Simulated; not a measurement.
System: W (space group Pm-3m).

Method: plane-wave DFT, scalar-relativistic PAW made under PBE with cores redone for the functional, no dispersion; the given relaxed cell is scaled uniformly, energy at zero smearing counts from the unscaled cell, pressure at the given Fermi-Dirac smearing is positive in compression. All runs: no spin polarisation.

wave cutoff 420 eV; smearing width 0.1 eV; k mesh 13×13×13.

V(given) differs: revPBE 18.54 Å³/atom, RPBE 18.61 Å³/atom.

Describe the result: the pressure against V/V(given), with one curve for each functional. The cases: revPBE; RPBE.

The fitted equilibrium volumes, smallest first, are revPBE 18.45, RPBE 18.53 Å³/atom. The fitted bulk moduli, smallest first, are RPBE 207, revPBE 209 GPa. For revPBE, the pressure falls from 33.82 GPa at V/V(given) 0.88 to −18.83 GPa at 1.12, and changes sign near 1.00. For RPBE, the pressure falls from 33.47 GPa at V/V(given) 0.88 to −18.59 GPa at 1.12, and changes sign near 1.00.

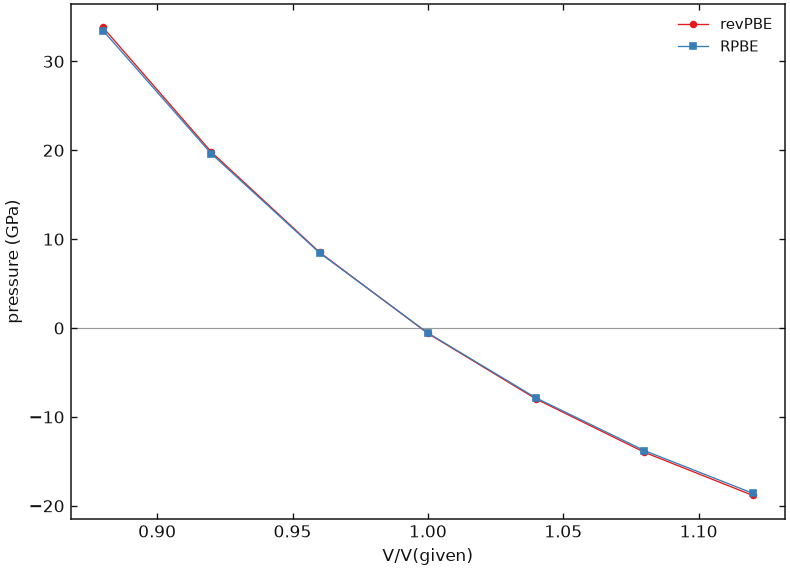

Wall-clock times: RPBE equation of state (7 runs), 0.47 to 0.68 s each; revPBE equation of state (7 runs), 0.76 to 1.8 s each. They ran on 2 threads (processor not recorded). The times give a sense of scale, and aren't a controlled comparison. The program was a development build.
